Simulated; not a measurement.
Run report: YSe, band-structure calculation

YSe (Fm-3m, 2 atoms in the cell), computed with DFT, LDA, all-electron LAPW, scalar-relativistic, no spin polarisation.

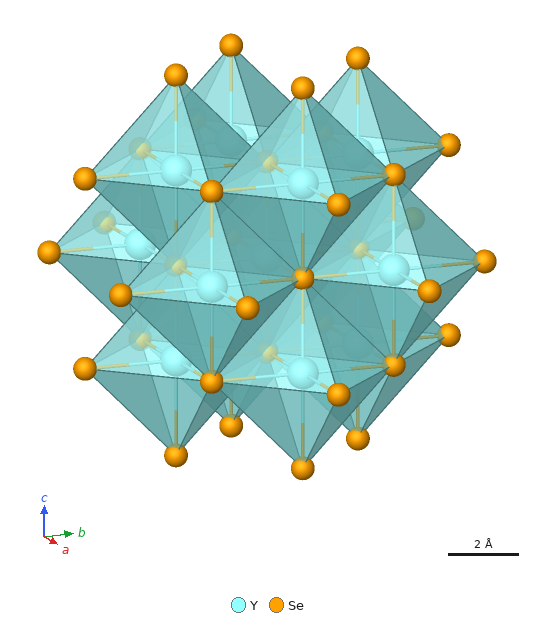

The structure (polyhedral view of the cell 4 times as large as that of the calculation, set on its symmetry axes, seen slightly off an axis; polyhedra are completed across the faces of the cell).

### Results in brief

| quantity | value |
| --- | --- |
| outcome | converged |
| space group (tolerance 0.01 Å) | Fm-3m (225) |
| electrons in bands | 53 |
| free energy | −158060.1387 eV |
| Fermi energy | 14.606 eV |
| pressure | 0.02 GPa |
| electronic character | metal |
| largest force (length of the vector) | under 0.001 eV/Å |
| hardware | 1 thread of Intel Xeon @ 2.50GHz (Skylake/Cascade Lake), 16 GiB of memory available, shared host |
| wall time | 21 s |
| peak memory | 0.38 GiB |

### Input
```yaml
crystal:
  lattice:
    - [0.0, 2.8206278024, 2.8206278024]
    - [2.8206278024, 0.0, 2.8206278024]
    - [2.8206278024, 2.8206278024, 0.0]
  atoms:
    - { symbol: "Y", position: [0.5, 0.5, 0.5] }
    - { symbol: Se, position: [0.0, 0.0, 0.0] }
kpoints:
  mp_grid: { grid: [9, 9, 9] }
  band_path:
    path:
      - [0.0, 0.0, 0.0]
      - [0.5, 0.0, 0.5]
      - [0.625, 0.25, 0.625]
      - [0.375, 0.375, 0.75]
      - [0.0, 0.0, 0.0]
      - [0.5, 0.5, 0.5]
      - [0.5, 0.25, 0.75]
      - [0.5, 0.0, 0.5]
    npoints: 14
scf:
  occupations: { method: fermi_dirac, width: 0.02 }
hamiltonian:
  xc: lda
  pseudopotentials: { kind: all_electron, lapw: { basis_error: 0.0005 } }
output:
  forces: true
  stress: true
  eigenvalues: true
  populations: true
```

Launched with:
```bash
dft run input.yaml --threads 1 --pin off --max-ram 2048MiB --backend cpu --events-out ev --progress --plain --runs-dir out
```

### Output
```
Y: projections on atomic orbitals take those of the free atom 1s2 2s2 2p6 3s2 3p6 3d10 4s2 4p6 4d1 5s2, of charge +0.00 (hamiltonian.pseudopotentials.projection_atoms)
Se: projections on atomic orbitals take those of the free atom 1s2 2s2 2p6 3s2 3p6 3d10 4s2 4p4, of charge +0.00 (hamiltonian.pseudopotentials.projection_atoms)
LAPW: plane waves up to 7.637 Å⁻¹, error target 5.0e-4 eV per atom; small_component_spin mean_spin; Se in spheres of 1.402 Å, 24 of its electrons in bands, Dirac shells []; Y in spheres of 1.418 Å, 29 of its electrons in bands, Dirac shells [] (how accurate: hamiltonian.pseudopotentials.lapw.basis_error, Limitations)
Engine: dft, x86_64-unknown-linux-gnu
Pseudopotentials: kind: all_electron
Pseudopotential: Y, LAPW, valence charge 29, lapw/all_electron/scalar/gaussian/Y, Koelling and Harmon's equation, gaussian nucleus
Pseudopotential: Se, LAPW, valence charge 24, lapw/all_electron/scalar/gaussian/Se, Koelling and Harmon's equation, gaussian nucleus
Functional definition: SPW92
  exchange = slater_x
  correlation = pw_c
Crystal: 2 atoms, lattice volume = 44.881 Å³
Basis set: ecut = 222.22272805794063 eV, 331 PW (Γ), exchange–correlation at level 2
Bands: 32, of which v1, the nominal top of the filled ones, is band 27 counted from 1 (26 counted from 0)
Symmetry: 48 space group operations
Space group: Fm-3m (ITA 225), of the structure as read, at distance tolerance 3.6e-5 Å
k-points: 35 of 729
Non-local potential: Y, projectors of the file, none
Non-local potential: Se, projectors of the file, none
Initial density: superposition of atomic densities (chi_scale 0.1, normalization cell, long waves kept (reshape's long-wave potential 0.00 eV rms))
Initial wavefunctions: plane waves of lowest kinetic energy (no species holds an atomic orbital)
Functional: x = slater, c = lda
iter 1 solved again at ethr=6.01e-4 eV; its pass at ethr=1.00e-1 eV (dr2=3.19e-1 eV) is discarded
SCF iter   1: F=—  HF=-158060.244919 eV  |F-HF|=—  |Δ(HF+E_count)|=         —  Δρ=1.90e-2  dr2=3.19e-1  ethr=6.01e-4  ⟨swp⟩=2.5  Hψ=6862  notcnv=0
preconditioner: auto → Kerker (q_TF=auto, 2.805 Å⁻¹)  [metal: Δε(μ)=0.039 eV  Ē_g=9.864 eV  σ=0.020 eV  W_gap=0.41  n_scr=14 (ndim 8)  ℏωp=16.6 eV  f_vac=0.000  D(μ)=1.94/eV (n_scr^D=14)]
SCF iter   2: F=—  HF=-158060.170986 eV  |F-HF|=—  |Δ(HF+E_count)|=   7.39e-2  Δρ=1.25e-2  dr2=1.45e-1  ethr=6.01e-4  ⟨swp⟩=2.0  Hψ=3570  notcnv=0
SCF iter   3: F=—  HF=-158060.144382 eV  |F-HF|=—  |Δ(HF+E_count)|=   2.66e-2  Δρ=6.06e-3  dr2=3.64e-2  ethr=2.74e-4  ⟨swp⟩=2.0  Hψ=3553  notcnv=0
iter 4 solved again at ethr=8.27e-7 eV; its pass at ethr=6.86e-5 eV (dr2=4.38e-4 eV) is discarded
SCF iter   4: F=—  HF=-158060.140001 eV  |F-HF|=—  |Δ(HF+E_count)|=   4.38e-3  Δρ=1.06e-3  dr2=4.38e-4  ethr=8.27e-7  ⟨swp⟩=2.0  Hψ=5866  notcnv=0
SCF iter   5: F=—  HF=-158060.138657 eV  |F-HF|=—  |Δ(HF+E_count)|=   1.34e-3  Δρ=5.23e-4  dr2=8.30e-5  ethr=8.26e-7  ⟨swp⟩=2.0  Hψ=3386  notcnv=0
SCF iter   6: F=—  HF=-158060.138671 eV  |F-HF|=—  |Δ(HF+E_count)|=   1.34e-5  Δρ=1.92e-4  dr2=2.46e-5  ethr=1.57e-7  ⟨swp⟩=2.0  Hψ=3386  notcnv=0
SCF iter   7: F=—  HF=-158060.138670 eV  |F-HF|=—  |Δ(HF+E_count)|=   7.16e-7  Δρ=4.93e-5  dr2=1.15e-6  ethr=4.64e-8  ⟨swp⟩=2.0  Hψ=3386  notcnv=0
SCF iter   8: F=—  HF=-158060.138665 eV  |F-HF|=—  |Δ(HF+E_count)|=   4.85e-6  Δρ=1.74e-5  dr2=1.64e-7  ethr=2.17e-9  ⟨swp⟩=2.0  Hψ=3386  notcnv=0
SCF iter   9: F=-158060.138665 eV  HF=-158060.138665 eV  |F-HF|=4.71e-9  |Δ(HF+E_count)|=   2.68e-8  Δρ=7.72e-6  dr2=3.98e-8  ethr=3.09e-10  ⟨swp⟩=2.0  Hψ=3386  notcnv=0
SCF 1 converged in 9 iterations: F = -158060.138665 eV  dr2 = 3.98e-8
```

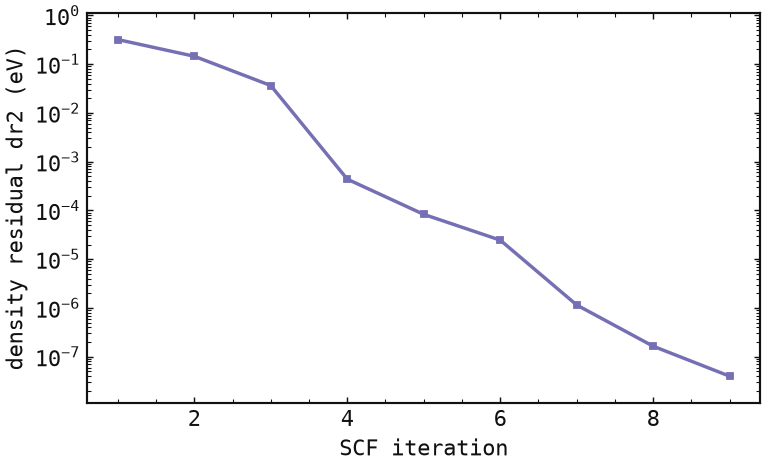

Convergence of the self-consistent field: density residual dr2 against the SCF iteration. The residual falls at every step.

```
NSCF: frozen V_eff on 99 k-points
SCF converged after 9 iterations
Free energy (F): -158060.138665 eV
Harris-Foulkes:  -158060.138665 eV  (|F-HF|=4.71e-9)
Internal energy: -158060.136274 eV  (E = F + TS)
E sigma→0 (E₀):  -158060.137469 eV
Entropy (-TS):   -0.002392 eV (-1.196 meV/atom)
Fermi energy:    14.606151 eV
--- Per-component energies (eV) ---
  E_band       = -5189.726306
  E_kinetic    = 162448.621382
  E_xc         = -5192.892104
  E_electrostatic = -315315.865552  (all electrons and nuclei)
  E_smearing   = -0.002392  (= −TS)
  E_closure    = 0.000000  (closes the sum)
  E_atoms      = -158047.019932  (free atoms, spherical and without spin; not in F)
  Σ components = -158060.138665   (vs F -158060.138665, Δ=0.00e0)
  Basis errors (estimates in eV, not in F): energy 1.5e-4 per atom: plane waves 1.4e-4 (7.6e-5 summed), levels above the bands 4.2e-139, relativity 3.9e-9, radial functions 8.4e-6, core shells 8.9e-14; eigenvalues (radial functions only) 7.8e-7; not estimated: angular momenta, meshes, grids; target (lapw.basis_error) 5.0e-4; muffin-tin radii Se 1.402 Å, Y 1.418 Å
--- Forces (eV/Å), atoms counted from 1 ---
  atom   1  Y     -0.00000000    -0.00000000    -0.00000000
  atom   2  Se    -0.00000000     0.00000000     0.00000000
  max |Σ_I F_I| component: 9.86e-32 eV/Å
--- Stress (GPa, compression-positive) ---
        0.024152       0.000000       0.000000
        0.000000       0.024152      -0.000000
        0.000000      -0.000000       0.024152
  P = ⅓ Tr σ = 0.0242 GPa (0.242 kbar)
--- Band table (eV; the first three rows and the last of 35) ---
  k-point 0: bands = ["-348.2882", "-266.6855", "-266.6855", "-266.6855", "-193.6956", "-133.7338", "-133.7338", "-133.7338", "-131.9333", "-131.9333", "-131.9308", "-131.9308", "-131.9308", "-34.5088", "-34.5088", "-34.4953", "-34.4953", "-34.4953", "-28.7283", "-8.7461", "-8.7461", "-8.7461", "-0.7243", "11.6605", "11.6605", "11.6605", "14.3523", "14.3523", "14.3523", "15.1944", "15.1944", "15.5984"]
  k-point 1: bands = ["-348.2882", "-266.6855", "-266.6855", "-266.6855", "-193.6956", "-133.7338", "-133.7338", "-133.7338", "-131.9333", "-131.9333", "-131.9308", "-131.9308", "-131.9308", "-34.5088", "-34.5088", "-34.4953", "-34.4952", "-34.4952", "-28.7258", "-8.7913", "-8.7485", "-8.7485", "-0.5960", "10.8522", "11.2581", "11.2581", "14.5075", "14.5910", "14.5910", "15.8044", "15.8044", "16.3925"]
  k-point 2: bands = ["-348.2882", "-266.6855", "-266.6855", "-266.6855", "-193.6956", "-133.7338", "-133.7338", "-133.7338", "-131.9333", "-131.9333", "-131.9308", "-131.9308", "-131.9308", "-34.5088", "-34.5088", "-34.4952", "-34.4952", "-34.4952", "-28.7195", "-8.9024", "-8.7545", "-8.7545", "-0.2594", "9.4971", "10.5534", "10.5534", "14.7427", "15.1806", "15.1806", "17.2095", "17.2095", "17.9282"]
  k-point 34: bands = ["-348.2882", "-266.6855", "-266.6855", "-266.6855", "-193.6956", "-133.7338", "-133.7338", "-133.7338", "-131.9333", "-131.9333", "-131.9308", "-131.9308", "-131.9308", "-34.5095", "-34.5087", "-34.4952", "-34.4951", "-34.4948", "-28.6993", "-8.9528", "-8.9058", "-8.8523", "0.1597", "9.0887", "9.6561", "9.6583", "15.0409", "15.9455", "17.1316", "17.9232", "17.9516", "21.1817"]
--- Löwdin populations: 2 sites ---
  site symbol       q [e]
     0      Y     38.7601
     1     Se     34.1723
  spilling = 0.000926 (of n_electrons = 73.000000)
```

### File populations.tsv
```
# site	symbol	l	j	q
# orbitals = lowdin
# n_electrons = 73.000000
# spilling = 0.000926
# projection_atom_Y: 1s2 2s2 2p6 3s2 3p6 3d10 4s2 4p6 4d1 5s2
# projection_atom_Se: 1s2 2s2 2p6 3s2 3p6 3d10 4s2 4p4
0	Y	0_1S	-	1.999997
0	Y	0_2S	-	1.999923
0	Y	0_3S	-	1.998505
0	Y	0_4S	-	1.969656
0	Y	0_5S	-	0.421343
0	Y	1_2P	-	5.999997
0	Y	1_3P	-	5.999931
0	Y	1_4P	-	5.987608
0	Y	2_3D	-	9.999963
0	Y	2_4D	-	2.383195
1	Se	0_1S	-	1.999986
1	Se	0_2S	-	1.999400
1	Se	0_3S	-	1.988244
1	Se	0_4S	-	1.628164
1	Se	1_2P	-	5.999987
1	Se	1_3P	-	5.997865
1	Se	1_4P	-	4.559921
1	Se	2_3D	-	9.998730
```

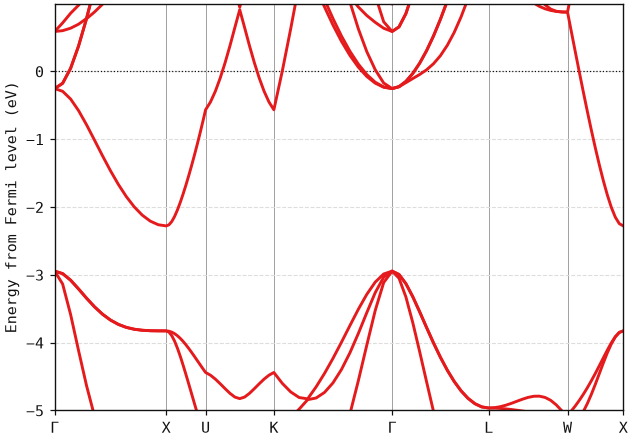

Band structure along Γ–X–U–K–Γ–L–W–X, with energies from the Fermi level. Bands cross the Fermi level: a metal at this level of theory.
